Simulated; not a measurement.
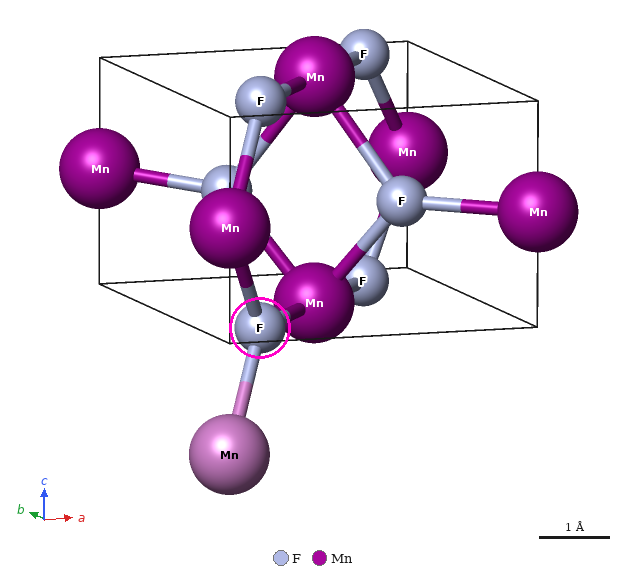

View slightly off an axis, drawn as a ball-and-stick model. The lines enclose the unit cell; boundary atoms appear with their images. The neighbours of the ringed atom that lie outside the box are added in fainter colours.

Edges and angles: a = 4.82 Å, b = 4.87 Å, c = 3.32 Å, α = 90.43°, β = 91.60°, γ = 89.13°.

**Read off the composition.**

MnF2. The cell holds 2 Mn, 4 F, counting shared atoms by their share.

**What element is marked by the ring, and how is it coordinated?**

It is a fluorine atom, bonded to three Mn at about 2.1 to 2.2 Å.

**Describe the bonded network.**

The bonds build a three-dimensional framework.

**Identify the parent structure behind the distortion.**

It is a distorted form of a primitive tetragonal structure, space group P4_2/mnm (No. 136) within 0.45 Å: rutile.

The structure is a known structure type with the cell strained and the atoms shaken on purpose; no relaxation was done. It was the input of a calculation with the program.

At this level of theory the cell isn't at rest (compressed, at 7 GPa and force components up to 0.9 eV/Å), so its distances can differ from those at equilibrium, the more so the softer the solid.

The run behind this (6 atoms in its input) took 3.2 min (wall time) on 2 threads (processor not recorded). The program was a development build.
